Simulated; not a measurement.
System: La$_{2}$O$_{3}$, space group P321 (No. 150), 5 atoms in the cell.

```
La O
1.0
     3.96928    0.00000    0.00000
    -1.98464    3.43750    0.00000
     0.00000    0.00000    6.21234
La O
2 3
Direct
  0.33330 0.66670 0.25000
  0.66670 0.33330 0.75000
  0.25000 0.25000 0.00000
  0.75000 0.00000 0.00000
  0.00000 0.75000 0.00000
```

Level of theory: DFT with r2SCAN, PAW plane waves, no spin polarisation, 7×7×4 k mesh, 500 eV cutoff.

Predict the main features of the band structure. The path is Γ–M–K–Γ–A–L–H–A–L–M–H.

A metal: bands cross the Fermi level along this path. The last band that the electron count would fill rises to 0.95 eV above the Fermi level at Γ, leaving holes there, and the next band dips to 0.17 eV below it at K, holding electrons: an overlap of 1.12 eV. At Γ the nearest levels lie 1.34 eV below and 0.95 eV above the Fermi level.

The structure was built from a prototype or by substitution, so it need not be a known phase. The atoms aren't at rest in this cell (largest force 7.9 eV/Å), so the relaxed material can differ. The cell is at 35 GPa in this functional.

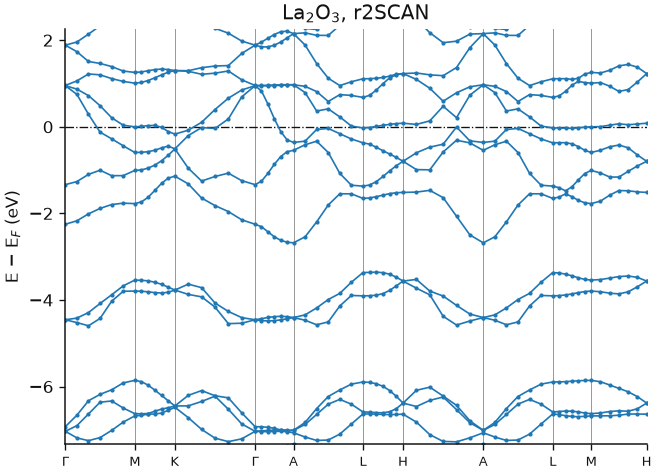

Band structure. Energies are counted from the Fermi level. The path runs straight from each named point to the next. The path has few k points, so lines between them are rough.

The run behind this (5 atoms in its input) needed 47 s on one thread (processor not recorded). The program was a development build.
